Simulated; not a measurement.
Geometry relaxation of AlP (part 1 of 2)

The run: geometry relaxation of AlP (P6₃mc, 4 atoms in the cell). Method and program: DFT, PBE, PAW with the program's default frozen-core files, scalar-relativistic, no spin polarisation.

The structure was built on a prototype by a generator; it need not be a known phase. It belongs to a series of runs on one base structure; here: wurtzite relaxed under pressure, PAW files. Figures and captions count atoms from 1; the log counts them from 0 in places.

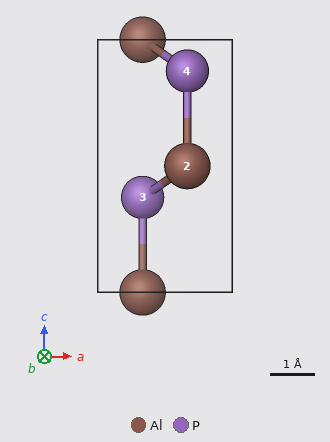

*The starting structure (ball-and-stick view of the cell of the calculation, along the b axis; atoms are numbered from 1 in the order of the input).*

Near neighbours in the crystal (not all of them lie inside the picture): Al has 4 P at 2.18 to 2.19 Å; P has 4 Al at 2.18 to 2.19 Å.

The input:
```yaml
crystal:
  lattice:
    - [3.5694804192, 0.0, 0.0]
    - [-1.7847402096, 3.0912607213, 0.0]
    - [0.0, 0.0, 5.8182530832]
  atoms:
    - { symbol: Al, position: [0.3333333333, 0.6666666667, 0.0] }
    - { symbol: Al, position: [0.6666666667, 0.3333333333, 0.5] }
    - { symbol: P, position: [0.3333333333, 0.6666666667, 0.376] }
    - { symbol: P, position: [0.6666666667, 0.3333333333, 0.876] }
kpoints:
  mp_grid: { grid: [10, 10, 6] }
scf:
  occupations: { method: fermi_dirac, width: 0.1 }
hamiltonian:
  xc: pbe
  pseudopotentials: { kind: paw }
output:
  forces: true
  stress: true
  eigenvalues: true
  write_density: true
  write_potential: true
  elf: true
  volumetric_format: npy
relax:
  f_tol: 0.005
  max_steps: 40
  cell: { p_target: 21.0, stress_tol: 0.03 }
```

Hardware: 1 thread of Arm Neoverse V2, 112 GiB of memory available, shared host.

Run as:
```bash
dft run input.yaml --threads 1 --pin off --max-ram 3584MiB --backend cpu --events-out ev --progress --plain --runs-dir out
```

Log:
```
Engine: dft, aarch64-unknown-linux-gnu
Pseudopotentials: kind: paw
Pseudopotential: Al, paw, valence charge 3, recommended cutoff 420 eV (normal), Al.paw
Pseudopotential: P, paw, valence charge 5, recommended cutoff 420 eV (normal), P.paw
Functional definition: PBE
  parameter kappa = 0.804
  parameter beta = 0.06672455060314922
  exchange = pbe_x(kappa = kappa, mu = beta*pi^2/3)
  correlation = pbe_c(beta = beta)
Crystal: 4 atoms, lattice volume = 64.200 Å³
Basis set: ecut = 420 eV, 1237 PW (Γ), exchange–correlation on 48×48×80 points (8 copies of the dense FFT grid, shifted against one another)
Bands: 12, of which v1, the nominal top of the filled ones, is band 8 counted from 1 (7 counted from 0)
Symmetry: 12 space group operations
Space group: P63mc (ITA 186), of the structure as read, at distance tolerance 4.0e-5 Å
k-points: 56 of 600 (time reversal used)
Non-local potential: Al, projectors of the file, l = 0: 2, l = 1: 2, l = 2: 1
Non-local potential: P, projectors of the file, l = 0: 2, l = 1: 2, l = 2: 2
PAW form: soft (Blöchl's): semilocal exchange-correlation on the pseudo side does not see the compensation charge
PAW one-centre angular grid: Al, 110 points (default); XC on 64 Gauss nodes
PAW one-centre angular grid: P, 110 points (default); XC on 64 Gauss nodes
Initial density: superposition of atomic densities (neutral atoms: chi_scale 0, normalization atom), corrected by the library's trained network
Initial wavefunctions: pseudopotential atomic-orbital guess
Functional: x = pbe(κ = 0.804, μ = 0.2195149727645171), c = pbe(β = 0.06672455060314922)
SCF iter   1: F=—  HF=-2587.075890 eV  |F-HF|=—  |Δ(HF+E_count)|=         —  Δρ=1.03e-3  dr2=4.71e-4  ethr=1.77e-3  ⟨swp⟩=6.7  Hψ=5238  notcnv=0
preconditioner: auto → none  [insulator: Δε(μ)=1.576 eV  Ē_g=9.334 eV  σ=0.100 eV  W_gap=1.00  n_scr=10 (ndim 8)  ℏωp=18.5 eV  f_vac=0.000  D(μ)=0.00/eV (n_scr^D=0)  ε∞_Penn≈4.9]
SCF iter   2: F=—  HF=-2587.075504 eV  |F-HF|=—  |Δ(HF+E_count)|=   3.85e-4  Δρ=4.64e-4  dr2=4.95e-5  ethr=2.94e-6  ⟨swp⟩=2.9  Hψ=1701  notcnv=0
SCF iter   3: F=—  HF=-2587.075607 eV  |F-HF|=—  |Δ(HF+E_count)|=   1.02e-4  Δρ=1.27e-4  dr2=3.57e-6  ethr=3.09e-7  ⟨swp⟩=2.3  Hψ=1107  notcnv=0
iter 4 did not close the SCF: its close was put off for the readings that it lacked (scf_convergence_deferred on its scf_iter line)
SCF iter   4: F=-2587.075617 eV  HF=-2587.075617 eV  |F-HF|=6.24e-8  |Δ(HF+E_count)|=   1.05e-5  Δρ=9.57e-6  dr2=2.42e-8  ethr=2.23e-8  ⟨swp⟩=2.0  Hψ=1120  notcnv=0
iter 5 did not close the SCF: its close was put off for the readings that it lacked (scf_convergence_deferred on its scf_iter line)
SCF iter   5: F=-2587.075617 eV  HF=-2587.075617 eV  |F-HF|=2.06e-9  |Δ(HF+E_count)|=   6.11e-8  Δρ=1.68e-6  dr2=9.65e-10  ethr=1.51e-10  ⟨swp⟩=2.1  Hψ=1105  notcnv=0
SCF iter   6: F=-2587.075617 eV  HF=-2587.075617 eV  |F-HF|=1.68e-11  |Δ(HF+E_count)|=   2.34e-9  Δρ=1.90e-7  dr2=3.17e-11  ethr=6.03e-12  ⟨swp⟩=7.1  Hψ=5009  notcnv=0
SCF 1 converged in 6 iterations: F = -2587.075617 eV  dr2 = 3.17e-11
  greatest PAW one-centre occupation: 0.794 electrons in one spin orbital (limit 2), on the P atom at site 3 (counted from 0), in its partial waves of l = 0
relax step   1: F+E_penalty+E_count = -2587.07561704 eV  Δ(F+E_penalty+E_count) = +0.000e0 eV  max|allowed force component| = 5.175e-3 eV/Å  Δτ_max = 0.0000 Å  P = +37.058 GPa  Ω = 64.200 Å³  (6 SCF iters, dr2 threshold 1.00e-7 eV, accepted)
Crystal: 4 atoms, lattice volume = 69.363 Å³
Basis set: ecut = 420 eV, 1317 PW (Γ), exchange–correlation on 48×48×80 points (8 copies of the dense FFT grid, shifted against one another)
Initial density: handed on by an earlier stage of this run
Initial wavefunctions: those handed on with the density
iter 1 solved again at ethr=1.91e-4 eV; its pass at ethr=3.10e-3 eV (dr2=3.06e-2 eV) is discarded
SCF iter   1: F=—  HF=-2588.031203 eV  |F-HF|=—  |Δ(HF+E_count)|=         —  Δρ=5.25e-3  dr2=2.97e-2  ethr=1.91e-4  ⟨swp⟩=1.4  Hψ=5547  notcnv=0
preconditioner: auto → none  [insulator: Δε(μ)=1.678 eV  Ē_g=9.042 eV  σ=0.100 eV  W_gap=1.00  n_scr=10 (ndim 8)  ℏωp=17.8 eV  f_vac=0.000  D(μ)=0.00/eV (n_scr^D=0)  ε∞_Penn≈4.9]
SCF iter   2: F=—  HF=-2588.021502 eV  |F-HF|=—  |Δ(HF+E_count)|=   9.70e-3  Δρ=1.79e-3  dr2=2.38e-3  ethr=1.85e-4  ⟨swp⟩=2.7  Hψ=1143  notcnv=0
SCF iter   3: F=—  HF=-2588.020981 eV  |F-HF|=—  |Δ(HF+E_count)|=   5.21e-4  Δρ=4.67e-4  dr2=1.56e-4  ethr=1.49e-5  ⟨swp⟩=2.2  Hψ=1122  notcnv=0
SCF iter   4: F=—  HF=-2588.021045 eV  |F-HF|=—  |Δ(HF+E_count)|=   6.40e-5  Δρ=9.59e-5  dr2=4.34e-6  ethr=9.77e-7  ⟨swp⟩=2.8  Hψ=1188  notcnv=0
SCF iter   5: F=-2588.021050 eV  HF=-2588.021050 eV  |F-HF|=4.74e-8  |Δ(HF+E_count)|=   4.40e-6  Δρ=8.34e-6  dr2=4.93e-8  ethr=2.50e-9  ⟨swp⟩=13.4  Hψ=6141  notcnv=0
SCF 2 converged in 5 iterations: F = -2588.021050 eV  dr2 = 4.93e-8
  greatest PAW one-centre occupation: 0.788 electrons in one spin orbital (limit 2), on the P atom at site 2 (counted from 0), in its partial waves of l = 0
relax step   2: F+E_penalty+E_count = -2588.02104985 eV  Δ(F+E_penalty+E_count) = -9.454e-1 eV  max|allowed force component| = 1.814e-2 eV/Å  Δτ_max = 0.0053 Å  P = +22.381 GPa  Ω = 69.363 Å³  energy of the carried Pulay correction = -1.439e-3 eV  (5 SCF iters, dr2 threshold 4.00e-7 eV, accepted)
Crystal: 4 atoms, lattice volume = 69.892 Å³
Basis set: ecut = 420 eV, 1353 PW (Γ), exchange–correlation on 48×48×80 points (8 copies of the dense FFT grid, shifted against one another)
iter 1 solved again at ethr=1.69e-6 eV; its pass at ethr=3.10e-3 eV (dr2=2.70e-4 eV) is discarded
SCF iter   1: F=—  HF=-2588.092813 eV  |F-HF|=—  |Δ(HF+E_count)|=         —  Δρ=5.00e-4  dr2=2.72e-4  ethr=1.69e-6  ⟨swp⟩=2.3  Hψ=5186  notcnv=0
preconditioner: auto → none  [insulator: Δε(μ)=1.742 eV  Ē_g=9.040 eV  σ=0.100 eV  W_gap=1.00  n_scr=10 (ndim 8)  ℏωp=17.8 eV  f_vac=0.000  D(μ)=0.00/eV (n_scr^D=0)  ε∞_Penn≈4.9]
SCF iter   2: F=—  HF=-2588.092767 eV  |F-HF|=—  |Δ(HF+E_count)|=   4.67e-5  Δρ=1.69e-4  dr2=2.15e-5  ethr=1.69e-6  ⟨swp⟩=2.4  Hψ=1129  notcnv=0
SCF iter   3: F=—  HF=-2588.092762 eV  |F-HF|=—  |Δ(HF+E_count)|=   4.37e-6  Δρ=4.41e-5  dr2=1.35e-6  ethr=1.34e-7  ⟨swp⟩=2.0  Hψ=1120  notcnv=0
SCF iter   4: F=-2588.092763 eV  HF=-2588.092763 eV  |F-HF|=3.52e-8  |Δ(HF+E_count)|=   2.89e-7  Δρ=9.00e-6  dr2=3.83e-8  ethr=2.50e-9  ⟨swp⟩=11.9  Hψ=5770  notcnv=0
SCF 3 converged in 4 iterations: F = -2588.092763 eV  dr2 = 3.83e-8
  greatest PAW one-centre occupation: 0.788 electrons in one spin orbital (limit 2), on the P atom at site 3 (counted from 0), in its partial waves of l = 0
relax step   3: F+E_penalty+E_count = -2588.09276273 eV  Δ(F+E_penalty+E_count) = -7.171e-2 eV  max|allowed force component| = 5.686e-3 eV/Å  Δτ_max = 0.0010 Å  P = +21.128 GPa  Ω = 69.892 Å³  energy of the carried Pulay correction = -1.580e-3 eV  (4 SCF iters, dr2 threshold 4.00e-7 eV, accepted)
Crystal: 4 atoms, lattice volume = 69.948 Å³
iter 1 solved again at ethr=3.12e-8 eV; its pass at ethr=3.10e-3 eV (dr2=4.99e-6 eV) is discarded
SCF iter   1: F=—  HF=-2588.100162 eV  |F-HF|=—  |Δ(HF+E_count)|=         —  Δρ=7.64e-5  dr2=5.36e-6  ethr=3.12e-8  ⟨swp⟩=3.0  Hψ=5222  notcnv=0
preconditioner: auto → none  [insulator: Δε(μ)=1.748 eV  Ē_g=9.039 eV  σ=0.100 eV  W_gap=1.00  n_scr=10 (ndim 8)  ℏωp=17.8 eV  f_vac=0.000  D(μ)=0.00/eV (n_scr^D=0)  ε∞_Penn≈4.9]
SCF iter   2: F=—  HF=-2588.100199 eV  |F-HF|=—  |Δ(HF+E_count)|=   3.70e-5  Δρ=2.90e-5  dr2=4.82e-7  ethr=3.12e-8  ⟨swp⟩=2.1  Hψ=1040  notcnv=0
SCF iter   3: F=-2588.100199 eV  HF=-2588.100199 eV  |F-HF|=1.06e-8  |Δ(HF+E_count)|=   2.61e-9  Δρ=7.40e-6  dr2=2.74e-8  ethr=3.04e-10  ⟨swp⟩=10.2  Hψ=5110  notcnv=0
SCF 4 converged in 3 iterations: F = -2588.100199 eV  dr2 = 2.74e-8
relax step   4: F+E_penalty+E_count = -2588.10019894 eV  Δ(F+E_penalty+E_count) = -7.436e-3 eV  max|allowed force component| = 9.208e-3 eV/Å  Δτ_max = 0.0005 Å  P = +20.996 GPa  Ω = 69.948 Å³  energy of the carried Pulay correction = -1.595e-3 eV  (3 SCF iters, dr2 threshold 4.87e-8 eV, accepted)
Crystal: 4 atoms, lattice volume = 69.944 Å³
iter 1 solved again at ethr=4.91e-9 eV; its pass at ethr=3.10e-3 eV (dr2=7.85e-7 eV) is discarded
SCF iter   1: F=—  HF=-2588.099558 eV  |F-HF|=—  |Δ(HF+E_count)|=         —  Δρ=3.32e-5  dr2=1.06e-6  ethr=4.91e-9  ⟨swp⟩=3.1  Hψ=5230  notcnv=0
preconditioner: auto → none  [insulator: Δε(μ)=1.749 eV  Ē_g=9.040 eV  σ=0.100 eV  W_gap=1.00  n_scr=10 (ndim 8)  ℏωp=17.8 eV  f_vac=0.000  D(μ)=0.00/eV (n_scr^D=0)  ε∞_Penn≈4.9]
SCF iter   2: F=—  HF=-2588.099597 eV  |F-HF|=—  |Δ(HF+E_count)|=   3.94e-5  Δρ=6.87e-6  dr2=2.22e-8  ethr=4.91e-9  ⟨swp⟩=2.0  Hψ=1120  notcnv=0
SCF iter   3: F=-2588.099597 eV  HF=-2588.099597 eV  |F-HF|=9.26e-10  |Δ(HF+E_count)|=   2.33e-9  Δρ=2.56e-6  dr2=2.26e-9  ethr=5.64e-11  ⟨swp⟩=9.2  Hψ=4505  notcnv=0
SCF 5 converged in 3 iterations: F = -2588.099597 eV  dr2 = 2.26e-9
relax step   5: F+E_penalty+E_count = -2588.09959719 eV  Δ(F+E_penalty+E_count) = +6.017e-4 eV  max|allowed force component| = 1.164e-3 eV/Å  Δτ_max = 0.0002 Å  P = +21.007 GPa  Ω = 69.944 Å³  energy of the carried Pulay correction = -1.594e-3 eV  (3 SCF iters, dr2 threshold 9.02e-9 eV, accepted)
Basis set: ecut = 420 eV, 1353 PW (Γ), exchange–correlation on 50×50×90 points (8 copies of the dense FFT grid, shifted against one another)
Initial wavefunctions: pseudopotential atomic-orbital guess (no wavefunctions were taken with the density)
iter 1 solved again at ethr=3.57e-8 eV; its pass at ethr=3.10e-3 eV (dr2=5.71e-6 eV) is discarded
SCF iter   1: F=—  HF=-2588.102311 eV  |F-HF|=—  |Δ(HF+E_count)|=         —  Δρ=9.66e-5  dr2=6.78e-7  ethr=3.57e-8  ⟨swp⟩=4.8  Hψ=7884  notcnv=0
SCF iter   2: F=—  HF=-2588.102416 eV  |F-HF|=—  |Δ(HF+E_count)|=   1.05e-4  Δρ=4.96e-5  dr2=1.70e-7  ethr=4.24e-9  ⟨swp⟩=2.0  Hψ=1120  notcnv=0
SCF iter   3: F=—  HF=-2588.102418 eV  |F-HF|=—  |Δ(HF+E_count)|=   2.44e-6  Δρ=6.85e-6  dr2=1.04e-8  ethr=1.06e-9  ⟨swp⟩=2.0  Hψ=1128  notcnv=0
SCF iter   4: F=—  HF=-2588.102418 eV  |F-HF|=—  |Δ(HF+E_count)|=   3.89e-8  Δρ=6.60e-7  dr2=6.93e-11  ethr=6.51e-11  ⟨swp⟩=2.0  Hψ=1120  notcnv=0
SCF iter   5: F=-2588.102418 eV  HF=-2588.102418 eV  |F-HF|=9.55e-12  |Δ(HF+E_count)|=  4.01e-10  Δρ=1.26e-7  dr2=3.96e-12  ethr=1.00e-12  ⟨swp⟩=8.5  Hψ=4139  notcnv=0
SCF 6 converged in 5 iterations: F = -2588.102418 eV  dr2 = 3.96e-12
relax step   6: F+E_penalty+E_count = -2588.10241811 eV  Δ(F+E_penalty+E_count) = -2.821e-3 eV  max|allowed force component| = 1.021e-3 eV/Å  Δτ_max = 0.0000 Å  P = +21.079 GPa  Ω = 69.944 Å³  stress off target by 9.64e-2 GPa  SCF on the basis re-selected at this cell (its energy is not comparable with the rows above)  (5 SCF iters)
basis re-selected at this cell: Δ(F+E_penalty+E_count) = -2.821e-3 eV, ΔP = +0.073 GPa vs the last step (what re-selecting the basis moved, of the pressure what is left beyond the Pulay correction that the steps carried, after the strain that the cell walked since its last selection, with what the two solves' SCF thresholds leave and, on support functions, any second-order correction that the steps lacked; it is no measure of the basis error at this ecutwfc). The dense FFT grid was sized anew with the basis: this SCF ran on 25×25×45 points, the steps before it on 24×24×40, so part of this shift can come from that change (see relax.cell in the input reference). This SCF's stress stands 9.64e-2 GPa from its target on what of the cell is left free (relax.cell.stress_tol is 3.00e-2 GPa) and its largest allowed force component is 1.02e-3 eV/Å (relax.f_tol is 5.00e-3 eV/Å): not within both, so this SCF does not close the relaxation
Crystal: 4 atoms, lattice volume = 69.978 Å³
iter 1 solved again at ethr=7.35e-9 eV; its pass at ethr=3.10e-3 eV (dr2=1.18e-6 eV) is discarded
SCF iter   1: F=—  HF=-2588.106836 eV  |F-HF|=—  |Δ(HF+E_count)|=         —  Δρ=3.30e-5  dr2=1.18e-6  ethr=7.35e-9  ⟨swp⟩=2.3  Hψ=5207  notcnv=0
preconditioner: auto → none  [insulator: Δε(μ)=1.750 eV  Ē_g=9.038 eV  σ=0.100 eV  W_gap=1.00  n_scr=10 (ndim 8)  ℏωp=17.8 eV  f_vac=0.000  D(μ)=0.00/eV (n_scr^D=0)  ε∞_Penn≈4.9]
SCF iter   2: F=—  HF=-2588.106934 eV  |F-HF|=—  |Δ(HF+E_count)|=   9.77e-5  Δρ=1.11e-5  dr2=9.37e-8  ethr=7.35e-9  ⟨swp⟩=2.2  Hψ=1080  notcnv=0
SCF iter   3: F=-2588.106934 eV  HF=-2588.106934 eV  |F-HF|=9.00e-11  |Δ(HF+E_count)|=   2.43e-8  Δρ=2.93e-6  dr2=6.13e-9  ethr=1.45e-10  ⟨swp⟩=9.3  Hψ=4605  notcnv=0
SCF 7 converged in 3 iterations: F = -2588.106934 eV  dr2 = 6.13e-9
relax step   7: F+E_penalty+E_count = -2588.10693416 eV  Δ(F+E_penalty+E_count) = -4.516e-3 eV  max|allowed force component| = 8.581e-5 eV/Å  Δτ_max = 0.0000 Å  P = +21.000 GPa  Ω = 69.978 Å³  energy of the carried Pulay correction = -9.047e-6 eV  (3 SCF iters, dr2 threshold 2.32e-8 eV, accepted)
iter 1 solved again at ethr=3.75e-8 eV; its pass at ethr=3.10e-3 eV (dr2=6.00e-6 eV) is discarded
SCF iter   1: F=—  HF=-2588.106841 eV  |F-HF|=—  |Δ(HF+E_count)|=         —  Δρ=3.37e-6  dr2=7.80e-9  ethr=3.75e-8  ⟨swp⟩=4.7  Hψ=7841  notcnv=0
SCF iter   2: F=—  HF=-2588.106939 eV  |F-HF|=—  |Δ(HF+E_count)|=   9.79e-5  Δρ=1.79e-6  dr2=1.73e-9  ethr=4.88e-11  ⟨swp⟩=3.1  Hψ=1410  notcnv=0
SCF iter   3: F=—  HF=-2588.106939 eV  |F-HF|=—  |Δ(HF+E_count)|=  2.82e-10  Δρ=6.66e-7  dr2=2.62e-10  ethr=1.08e-11  ⟨swp⟩=2.7  Hψ=1139  notcnv=0
SCF iter   4: F=-2588.106939 eV  HF=-2588.106939 eV  |F-HF|=5.46e-12  |Δ(HF+E_count)|=  1.69e-10  Δρ=1.47e-7  dr2=1.37e-11  ethr=1.00e-12  ⟨swp⟩=6.4  Hψ=4391  notcnv=0
SCF 8 converged in 4 iterations: F = -2588.106939 eV  dr2 = 1.37e-11
relax step   8: F+E_penalty+E_count = -2588.10693932 eV  Δ(F+E_penalty+E_count) = -5.161e-6 eV  max|allowed force component| = 9.070e-5 eV/Å  Δτ_max = 0.0000 Å  P = +21.000 GPa  Ω = 69.978 Å³  stress off target by 1.38e-3 GPa  SCF on the basis re-selected at this cell (its energy is not comparable with the rows above)  (4 SCF iters)
```

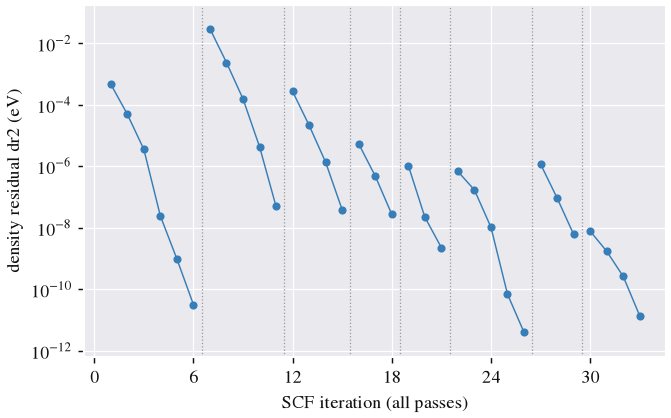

*Convergence of the self-consistent field: density residual dr2 against the SCF iteration. The dotted lines part the SCF passes of the relaxation: geometry steps, rejected trials and re-solves on a re-selected basis.*

The 8 passes take 3 to 6 iterations each, 33 in all.

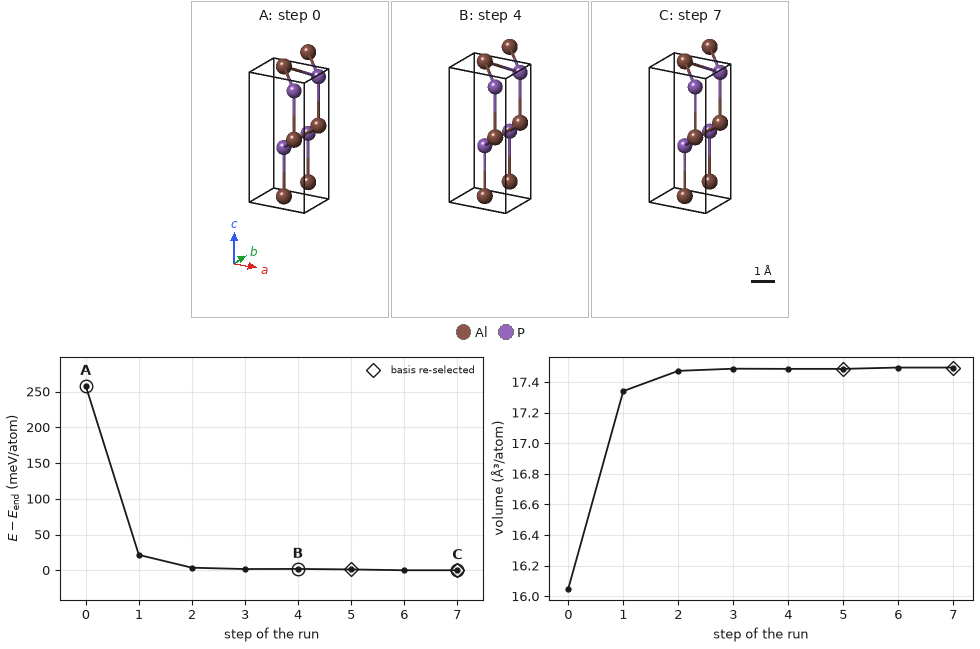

*Frames of the relaxation (ball-and-stick view of the cell of the calculation, repeated 1 × 2 × 1, seen slightly off an axis) above the curves, on which the letters mark them (the first geometry is step 0 here and step 1 in the log).*

Run time: the run behind this (4 atoms in its input) took 45 s on one thread of Arm Neoverse V2. The machine was shared with other jobs. The program was a development build.
